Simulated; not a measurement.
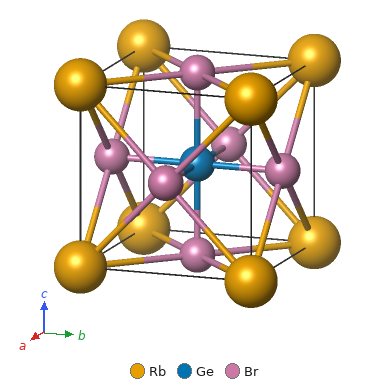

Structure drawing (ball-and-stick), viewed slightly off an axis. The frame is the conventional unit cell; atoms at its boundary are shown with their periodic copies.

RbGeBr3, space group P4/mmm (No. 123), a = 5.407 Å, b = 5.407 Å, c = 5.560 Å, α = 90.00°, β = 90.00°, γ = 90.00°. Origin of the cell: a structure type filled with these elements by a generator (whether the compound takes this form wasn't checked). The cell was then strained or its atoms displaced on purpose. It was run through an electronic-structure code as a DFT input.

This one geometry was computed with an electronic-structure code (DFT, plane waves, PAW) at three levels of theory: PBE, r2SCAN and HSE06. It was relaxed with r2SCAN and then strained.

> How does the band gap change with the level of theory?

PBE: a gap of 0.22 eV, direct; r2SCAN: a gap of 0.31 eV, direct; HSE06: a gap of 0.65 eV, direct.

> Collect the results in a table.

| level | cutoff (eV) | k-mesh of the run's cell | gap (eV) | pressure (GPa) |
| --- | --- | --- | --- | --- |
| PBE | 420 | 6×6×6 | 0.22 | 1.6 |
| r2SCAN | 500 | 6×6×6 | 0.31 | 0.7 |
| HSE06 | 420 | 4×4×4 | 0.65 | 1.3 |

Gaps are taken on the k-mesh, the band path or extra points of each run.

Wall-clock times with 5 atoms in the input: PBE single point, 6.4 s; r2SCAN single point, 14 s; HSE06 single point, 1.8 min. They ran on 2 threads of Arm Neoverse V2. Each time covers all that its run computed. The hosts were shared with other jobs. The program was a development build.
